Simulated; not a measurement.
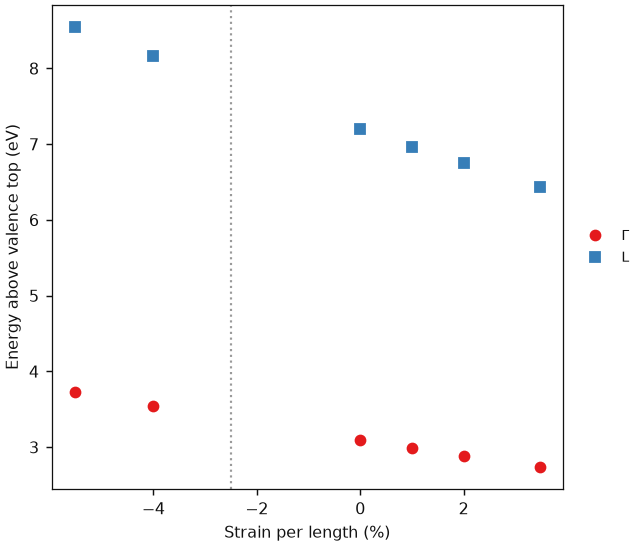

Lowest conduction level at each named k point, counted from the valence-band top at W. The names follow the standardised cell of this lattice; in reduced coordinates of the cell that was run, L is (0.5, 0.5, 0.5) and W is (0.5, 0.25, 0.75). One run is left out (dotted line).

System: fluorite-type CdF$_{2}$, space group Fm-3m (No. 225), 3 atoms in the primitive cell, relaxed with r2SCAN; unstrained, cubic a = 5.388 Å. All lengths are scaled by the strain listed; symmetry fixes the atoms. Points keep the names and reduced coordinates of the unstrained primitive cell. Method: PBE, built-in PAW set, no spin polarisation, no spin-orbit coupling, 8×8×8 k mesh, 420 eV cutoff.

```csv
strain,Γ (eV),L (eV)
−5.52 %,3.73,8.55
−4 %,3.55,8.16
0 %,3.10,7.19
+1 %,2.99,6.97
+2 %,2.89,6.75
+3.47 %,2.73,6.43
```

> Estimate the values at −2.5 %.

Fits through the other points give 3.39 eV at Γ (a straight line) and 7.79 eV at L (a parabola). The run itself gives 3.38 and 7.79 eV, within 0.01 eV of the estimates.

> How fast do the levels move with strain?

Straight lines through the points have slopes of −110 at Γ and −236 at L (meV for each 1 % of strain). The points bend away from straight lines by up to 0.03 eV, so these are means over the range.

LDA, GGA and most meta-GGA functionals understate gaps. The cell was built by a generator and needn't be a form met in nature.

Timing: 7 timed runs behind this (PBE single point; inputs of 3 atoms) took 0.66 to 1.2 s of wall time each (median 0.86 s), on 2 to 4 threads of Arm Neoverse N1 or Arm Neoverse V1 (where recorded). Launch command of the longest: `dft run input.yaml --threads 4 --pin off --max-ram 4608MiB --backend cpu --events-out ev --progress --plain --runs-dir out`. Some hosts were shared, and the program was a development build.
